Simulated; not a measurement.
# Run report: Bi, geometry relaxation

System: Bi (1 atom in the cell).
Method: DFT, PBE, PAW with the program's default frozen-core files, scalar-relativistic, no spin polarisation.

The structure was built on a prototype by a generator; it need not be a known phase. It belongs to a series of runs on one base structure; here: cell relaxed at zero pressure. Figures and captions count atoms from 1; the log counts them from 0 in places.

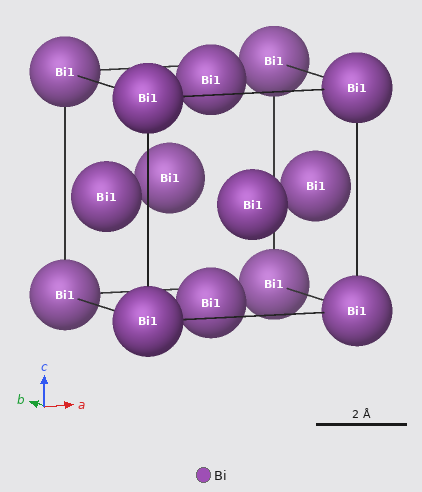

**Figure 1.** The starting structure (spheres-only view of the cell 4 times as large as that of the calculation, set on its symmetry axes, seen slightly off an axis; atoms are numbered from 1 in the order of the input). An atom can appear more than once, as a periodic image.

Results in brief

| quantity | value |
| --- | --- |
| outcome | converged |
| space group (tolerance 0.01 Å) | Fm-3m (225) |
| electrons treated | 15 |
| free energy | −12396.3642 eV |
| Fermi energy | 11.496 eV |
| pressure | 0.03 GPa |
| final volume | 31.86 Å³ |
| largest force (length of the vector) at the end | under 0.001 eV/Å |
| final cell | a = 3.558 Å, b = 3.558 Å, c = 3.558 Å, α = 60.00°, β = 60.00°, γ = 60.00° |
| hardware | 1 thread of Arm Neoverse V1, 112 GiB of memory available, shared host |
| wall time | 6.5 s |
| peak memory | 0.33 GiB |

Notes

Spin–orbit coupling is left out, which matters for Bi.

Input
```yaml
crystal:
  lattice:
    - [0.0, 2.5198420998, 2.5198420998]
    - [2.5198420998, 0.0, 2.5198420998]
    - [2.5198420998, 2.5198420998, 0.0]
  atoms:
    - { symbol: Bi, position: [0.0, 0.0, 0.0] }
kpoints:
  mp_grid: { grid: [14, 14, 14] }
scf:
  occupations: { method: fermi_dirac, width: 0.05 }
hamiltonian:
  xc: pbe
  pseudopotentials: { kind: paw }
output:
  forces: true
  stress: true
  write_density: true
  write_potential: true
  elf: true
  volumetric_format: npy
relax:
  f_tol: 0.005
  max_steps: 40
  cell: {}
```

Launch command:
```bash
dft run input.yaml --threads 1 --pin off --max-ram 2048MiB --backend cpu --events-out ev --progress --plain --runs-dir out
```

The program's output
```
Engine: dft, aarch64-unknown-linux-gnu
Pseudopotentials: kind: paw
Pseudopotential: Bi, paw, valence charge 15, recommended cutoff 420 eV (normal), Bi.paw
Functional definition: PBE
  parameter kappa = 0.804
  parameter beta = 0.06672455060314922
  exchange = pbe_x(kappa = kappa, mu = beta*pi^2/3)
  correlation = pbe_c(beta = beta)
Crystal: 1 atoms, lattice volume = 32.000 Å³
Basis set: ecut = 420 eV, 609 PW (Γ), exchange–correlation on 48×48×48 points (8 copies of the dense FFT grid, shifted against one another)
Bands: 12, of which v1, the nominal top of the filled ones, is band 8 counted from 1 (7 counted from 0)
Symmetry: 48 space group operations
Space group: Fm-3m (ITA 225), of the structure as read, at distance tolerance 3.2e-5 Å
k-points: 104 of 2744
Non-local potential: Bi, projectors of the file, l = 0: 2, l = 1: 2, l = 2: 2, l = 3: 2
PAW form: soft (Blöchl's): semilocal exchange-correlation on the pseudo side does not see the compensation charge
PAW one-centre angular grid: Bi, 590 points (default); XC on 64 Gauss nodes
Initial density: superposition of atomic densities (neutral atoms: chi_scale 0, normalization atom), corrected by the library's trained network
Initial wavefunctions: pseudopotential atomic-orbital guess
Functional: x = pbe(κ = 0.804, μ = 0.2195149727645171), c = pbe(β = 0.06672455060314922)
SCF iter   1: F=—  HF=-12396.364617 eV  |F-HF|=—  |Δ(HF+E_count)|=         —  Δρ=1.02e-3  dr2=2.49e-4  ethr=1.77e-3  ⟨swp⟩=5.5  Hψ=7270  notcnv=0
preconditioner: auto → none  [metal: Δε(μ)=0.077 eV  Ē_g=24.091 eV  σ=0.050 eV  W_gap=0.36  n_scr=8 (ndim 8)  ℏωp=25.4 eV  f_vac=0.000  D(μ)=0.83/eV (n_scr^D=8)  sad-step TF]
SCF iter   2: F=—  HF=-12396.364115 eV  |F-HF|=—  |Δ(HF+E_count)|=   5.02e-4  Δρ=5.06e-4  dr2=4.38e-5  ethr=1.66e-6  ⟨swp⟩=2.4  Hψ=2925  notcnv=0  defer=4
SCF iter   3: F=—  HF=-12396.364164 eV  |F-HF|=—  |Δ(HF+E_count)|=   4.95e-5  Δρ=2.09e-4  dr2=8.46e-6  ethr=2.92e-7  ⟨swp⟩=1.9  Hψ=1352  notcnv=0  defer=4
iter 4 did not close the SCF: its close was put off for the readings that it lacked (scf_convergence_deferred on its scf_iter line)
SCF iter   4: F=-12396.364176 eV  HF=-12396.364176 eV  |F-HF|=3.49e-8  |Δ(HF+E_count)|=   1.15e-5  Δρ=1.89e-5  dr2=5.61e-8  ethr=5.64e-8  ⟨swp⟩=2.1  Hψ=1447  notcnv=0  defer=4
iter 5 did not close the SCF: its close was put off for the readings that it lacked (scf_convergence_deferred on its scf_iter line)
SCF iter   5: F=-12396.364176 eV  HF=-12396.364176 eV  |F-HF|=1.13e-9  |Δ(HF+E_count)|=   1.44e-8  Δρ=2.72e-6  dr2=1.27e-9  ethr=3.74e-10  ⟨swp⟩=2.1  Hψ=1949  notcnv=0  defer=4
SCF iter   6: F=-12396.364176 eV  HF=-12396.364176 eV  |F-HF|=4.37e-11  |Δ(HF+E_count)|=   1.06e-9  Δρ=3.66e-7  dr2=3.10e-11  ethr=8.44e-12  ⟨swp⟩=5.7  Hψ=6474  notcnv=0
SCF 1 converged in 6 iterations: F = -12396.364176 eV  dr2 = 3.10e-11
  greatest PAW one-centre occupation: 0.988 electrons in one spin orbital (limit 2), on the Bi atom at site 0 (counted from 0), in its partial waves of l = 2
relax step   1: F+E_penalty+E_count = -12396.36417573 eV  Δ(F+E_penalty+E_count) = +0.000e0 eV  max|allowed force component| = 0.000e0 eV/Å  Δτ_max = 0.0000 Å  P = -0.188 GPa  Ω = 32.000 Å³  (6 SCF iters, dr2 threshold 1.00e-7 eV, accepted)
Crystal: 1 atoms, lattice volume = 31.860 Å³
Initial density: handed on by an earlier stage of this run
Initial wavefunctions: those handed on with the density
iter 1 solved again at ethr=1.06e-8 eV; its pass at ethr=3.10e-3 eV (dr2=1.59e-6 eV) is discarded
SCF iter   1: F=—  HF=-12396.364277 eV  |F-HF|=—  |Δ(HF+E_count)|=         —  Δρ=3.32e-5  dr2=3.08e-7  ethr=1.06e-8  ⟨swp⟩=3.8  Hψ=11146  notcnv=0
preconditioner: auto → none  [metal: Δε(μ)=0.083 eV  Ē_g=24.098 eV  σ=0.050 eV  W_gap=0.38  n_scr=8 (ndim 8)  ℏωp=25.5 eV  f_vac=0.000  D(μ)=0.82/eV (n_scr^D=8)]
SCF iter   2: F=-12396.364274 eV  HF=-12396.364274 eV  |F-HF|=8.39e-9  |Δ(HF+E_count)|=   3.65e-6  Δρ=1.64e-5  dr2=7.27e-8  ethr=5.90e-10  ⟨swp⟩=7.2  Hψ=7068  notcnv=0
SCF 2 converged in 2 iterations: F = -12396.364274 eV  dr2 = 7.27e-8
relax step   2: F+E_penalty+E_count = -12396.36427376 eV  Δ(F+E_penalty+E_count) = -9.803e-5 eV  max|allowed force component| = 0.000e0 eV/Å  Δτ_max = 0.0000 Å  P = +0.029 GPa  Ω = 31.860 Å³  energy of the carried Pulay correction = +2.836e-5 eV  (2 SCF iters, dr2 threshold 8.85e-8 eV, accepted)
Initial wavefunctions: pseudopotential atomic-orbital guess (no wavefunctions were taken with the density)
iter 1 solved again at ethr=1.14e-7 eV; its pass at ethr=3.10e-3 eV (dr2=1.71e-5 eV) is discarded
SCF iter   1: F=—  HF=-12396.364255 eV  |F-HF|=—  |Δ(HF+E_count)|=         —  Δρ=1.73e-5  dr2=7.04e-8  ethr=1.14e-7  ⟨swp⟩=3.2  Hψ=10950  notcnv=0
SCF iter   2: F=—  HF=-12396.364247 eV  |F-HF|=—  |Δ(HF+E_count)|=   8.60e-6  Δρ=9.04e-6  dr2=1.82e-8  ethr=4.69e-10  ⟨swp⟩=2.0  Hψ=1513  notcnv=0
SCF iter   3: F=—  HF=-12396.364247 eV  |F-HF|=—  |Δ(HF+E_count)|=  9.57e-10  Δρ=1.43e-6  dr2=4.69e-10  ethr=1.22e-10  ⟨swp⟩=2.3  Hψ=1814  notcnv=0
SCF iter   4: F=—  HF=-12396.364247 eV  |F-HF|=—  |Δ(HF+E_count)|=  1.78e-10  Δρ=4.07e-7  dr2=1.93e-11  ethr=3.13e-12  ⟨swp⟩=2.0  Hψ=1904  notcnv=0
SCF iter   5: F=-12396.364247 eV  HF=-12396.364247 eV  |F-HF|=9.09e-12  |Δ(HF+E_count)|=  5.46e-12  Δρ=8.28e-8  dr2=1.67e-12  ethr=1.00e-12  ⟨swp⟩=7.0  Hψ=6074  notcnv=0
SCF 3 converged in 5 iterations: F = -12396.364247 eV  dr2 = 1.67e-12
relax step   3: F+E_penalty+E_count = -12396.36424679 eV  Δ(F+E_penalty+E_count) = +2.697e-5 eV  max|allowed force component| = 0.000e0 eV/Å  Δτ_max = 0.0000 Å  P = +0.029 GPa  Ω = 31.860 Å³  stress off target by 2.94e-2 GPa  SCF on the basis re-selected at this cell (its energy is not comparable with the rows above)  (5 SCF iters)
```

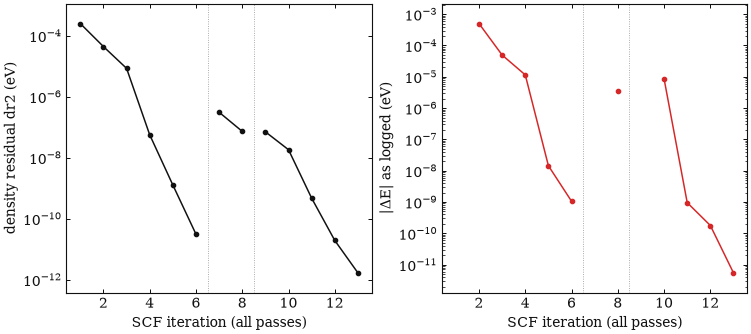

**Figure 2.** Convergence of the self-consistent field: density residual dr2 and size of the energy change against the SCF iteration. The dotted lines part the SCF passes of the relaxation: geometry steps, rejected trials and re-solves on a re-selected basis. The passes take 6, 2 and 5 iterations.

```
basis re-selected at this cell: Δ(F+E_penalty+E_count) = +2.697e-5 eV, ΔP = +0.000 GPa vs the last step (what re-selecting the basis moved, of the pressure what is left beyond the Pulay correction that the steps carried, after the strain that the cell walked since its last selection, with what the two solves' SCF thresholds leave and, on support functions, any second-order correction that the steps lacked; it is no measure of the basis error at this ecutwfc). This SCF's stress stands 2.94e-2 GPa from its target on what of the cell is left free (relax.cell.stress_tol is 5.00e-2 GPa) and its largest allowed force component is 0.00e0 eV/Å (relax.f_tol is 5.00e-3 eV/Å): within both
SCF converged after 5 iterations
Free energy (F): -12396.364247 eV
Harris-Foulkes:  -12396.364247 eV  (|F-HF|=9.09e-12)
Internal energy: -12396.357163 eV  (E = F + TS)
E sigma→0 (E₀):  -12396.360705 eV
Entropy (-TS):   -0.007084 eV (-7.084 meV/atom)
Fermi energy:    11.496457 eV
--- Per-component energies (eV) ---
  E_band       = -87.346888
  E_kinetic    = 301.672297
  E_local      = -1416.793048  (includes V_loc(G=0)·N_el)
  E_nonlocal   = 559.974829
  E_hartree    = 448.948885
  E_xc         = -151.337330
  E_vxc        = -144.266056  (∫ρ·V_xc dr)
  E_paw        = -10662.912626  (= ΣΔE_a)
  E_vpaw       = -285.832304  (= ΣTr[D̂ρ^β])
  E_aug_tail   = -0.000428  (compensation charges beyond the density's cutoff)
  E_ewald      = -1475.909741
  E_smearing   = -0.007084  (= −TS)
  E_closure    = 0.000000  (closes the sum)
  Σ components = -12396.364247   (vs F -12396.364247, Δ=0.00e0)
--- Forces (eV/Å), atoms counted from 1 ---
  atom   1  Bi    -0.00000000     0.00000000    -0.00000000
  max |Σ_I F_I| component: 1.19e-31 eV/Å
--- Stress (GPa, compression-positive) ---
        0.029402       0.000000       0.000000
        0.000000       0.029402      -0.000000
       -0.000000      -0.000000       0.029402
  P = ⅓ Tr σ = 0.0294 GPa (0.294 kbar)
--- Band table (eV; the first three rows and the last of 104) ---
  k-point 0: bands = ["-11.6330", "-11.6330", "-11.6330", "-11.5686", "-11.5686", "-1.9798", "16.2469", "16.2469", "16.2469", "20.0484", "20.5212", "22.1325"]
  k-point 1: bands = ["-11.6324", "-11.6293", "-11.6293", "-11.5686", "-11.5686", "-1.8943", "15.2184", "16.1452", "16.1452", "20.0011", "20.7802", "22.3147"]
  k-point 2: bands = ["-11.6307", "-11.6211", "-11.6211", "-11.5665", "-11.5665", "-1.6401", "13.3017", "15.8833", "15.8833", "19.4199", "22.0006", "22.6953"]
  k-point 103: bands = ["-11.6190", "-11.6166", "-11.5702", "-11.5381", "-11.4824", "1.8797", "8.3289", "9.2305", "10.4139", "19.7933", "20.9687", "23.0861"]
--- Relaxed structure (2 steps of the walk, 2 accepted, 1 SCFs on fresh bases) ---
  F+E_penalty+E_count = -12396.36424679 eV   max|allowed force component| = 0.000e0 eV/Å   (the final SCF, on the basis selected at the relaxed cell)
  cell:  # Å, volume = 31.8605 Å³
    - [-2.5476860164477946e-34, 2.5161747668348626, 2.5161747668348626]
    - [2.5161747668348626, -1.0190744065791179e-34, 2.5161747668348626]
    - [2.5161747668348626, 2.5161747668348626, -5.6049092361851485e-34]
  atoms:
    - { symbol: Bi, position: [0.0, 0.0, 0.0] }
```

File rho_z.tsv
```
# z_ang	rho[e/angstrom^3]
# format = dft-planar-average/11
# lattice	-0.000000000	2.516174767	2.516174767
# lattice	2.516174767	-0.000000000	2.516174767
# lattice	2.516174767	2.516174767	-0.000000000
# sites	1
# site	83	0.000000000	0.000000000	0.000000000
0.000000	1.074498e0
0.148267	1.040689e0
0.296534	9.462238e-1
0.444801	8.067873e-1
0.593068	6.425325e-1
0.741335	4.776057e-1
0.889602	3.377949e-1
1.037869	2.412184e-1
1.186136	1.833617e-1
1.334403	1.469786e-1
1.482670	1.238720e-1
1.630937	1.115362e-1
1.779204	1.075640e-1
1.927471	1.115362e-1
2.075738	1.238720e-1
2.224005	1.469786e-1
2.372272	1.833617e-1
2.520539	2.412184e-1
2.668806	3.377949e-1
2.817073	4.776057e-1
2.965340	6.425325e-1
3.113607	8.067873e-1
3.261874	9.462238e-1
3.410141	1.040689e0
```

File v_z.tsv
```
# z_ang	v_es[eV]	v_tot[eV]
# format = dft-planar-average/11
# xc	pbe
# density_cutoff_ev	1680
# datasets	Bi=:simpson_from_first_knot:soft
# lattice	-0.000000000	2.516174767	2.516174767
# lattice	2.516174767	-0.000000000	2.516174767
# lattice	2.516174767	2.516174767	-0.000000000
# sites	1
# site	83	0.000000000	0.000000000	0.000000000
0.000000	-6.591222e0	-1.894309e1
0.148267	-6.138394e0	-1.840906e1
0.296534	-4.783289e0	-1.682658e1
0.444801	-2.588680e0	-1.427688e1
0.593068	2.468027e-1	-1.096516e1
0.741335	3.348349e0	-7.274714e0
0.889602	6.238774e0	-3.710126e0
1.037869	8.549152e0	-7.249418e-1
1.186136	1.021882e1	1.522457e0
1.334403	1.138686e1	3.135395e0
1.482670	1.215963e1	4.220129e0
1.630937	1.260128e1	4.842607e0
1.779204	1.274463e1	5.044238e0
1.927471	1.260128e1	4.842607e0
2.075738	1.215963e1	4.220129e0
2.224005	1.138686e1	3.135395e0
2.372272	1.021882e1	1.522457e0
2.520539	8.549152e0	-7.249418e-1
2.668806	6.238774e0	-3.710126e0
2.817073	3.348349e0	-7.274714e0
2.965340	2.468027e-1	-1.096516e1
3.113607	-2.588680e0	-1.427688e1
3.261874	-4.783289e0	-1.682658e1
3.410141	-6.138394e0	-1.840906e1
```

Trajectory as extended XYZ (Å, eV, eV/Å), 3 frames, from step=1 to step=3
```
1
Lattice="0.0000 2.5198 2.5198 2.5198 0.0000 2.5198 2.5198 2.5198 0.0000" Properties=species:S:1:pos:R:3:forces:R:3 step=1 energy=-12396.36418 pressure_GPa=-0.19
Bi    0.0000    0.0000    0.0000    0.0000   0.0000   0.0000
1
Lattice="0.0000 2.5162 2.5162 2.5162 0.0000 2.5162 2.5162 2.5162 0.0000" Properties=species:S:1:pos:R:3:forces:R:3 step=2 energy=-12396.36427 pressure_GPa=0.03
Bi    0.0000    0.0000    0.0000    0.0000   0.0000   0.0000
1
Lattice="0.0000 2.5162 2.5162 2.5162 0.0000 2.5162 2.5162 2.5162 0.0000" Properties=species:S:1:pos:R:3:forces:R:3 step=3 energy=-12396.36425 pressure_GPa=0.03
Bi    0.0000    0.0000    0.0000    0.0000   0.0000   0.0000
```

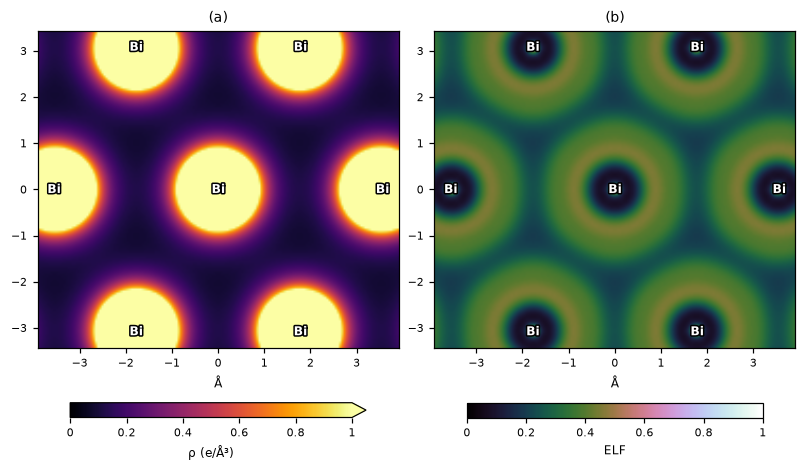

**Figure 3.** (a) valence charge density (pseudo); (b) electron localisation function on the (111) plane of the conventional cell. The section cuts through Bi sites. Bi–Bi (3.56 Å): ρ is about 0.13 e/Å³ halfway; the ELF is about 0.25 at the midpoint; no shared electron pair. Away from the nuclei the density in this plane falls to 0.09 e/Å³ at its lowest. The strong features right at Bi lie inside the PAW spheres (semicore, d or f shells) and say nothing about bonding. In a PAW calculation such maps are meaningful between the atoms, not at the nuclei.

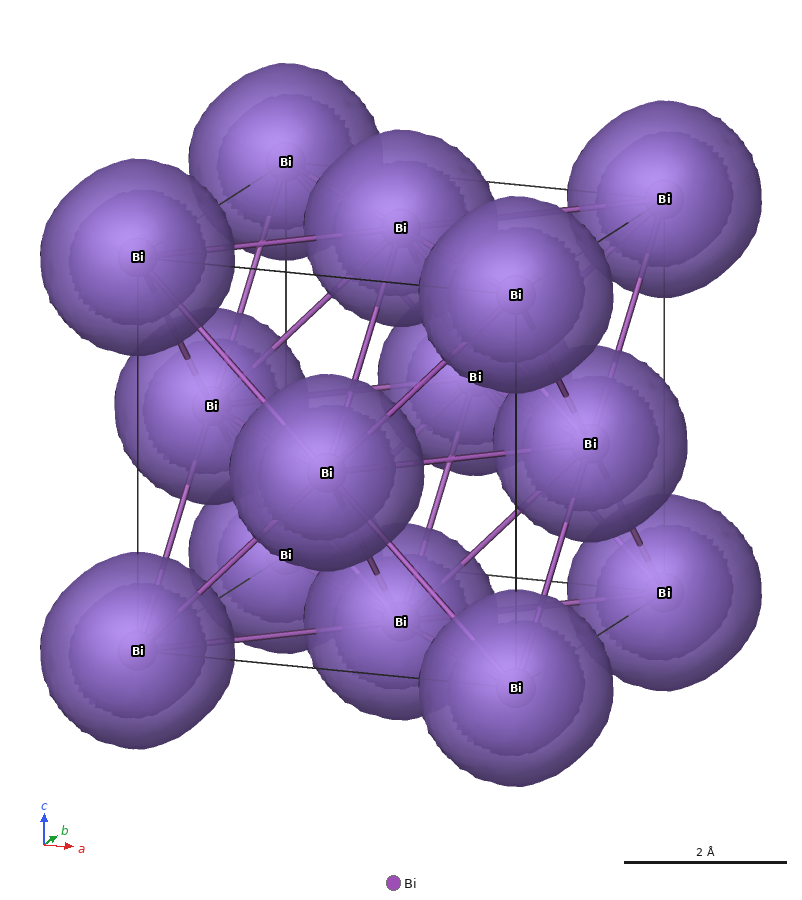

**Figure 4.** Isosurface of the electron localisation function at 0.4 (purple), seen slightly off an axis. Only the valence region is drawn (cores and ρ < 0.01 e/Å³ removed). Sticks mark near contacts. The outline is the cell set on symmetry axes. Along the contacts the grid gives the following. Bi–Bi (3.56 Å): the ELF is about 0.25 at the midpoint (no shared electron pair).
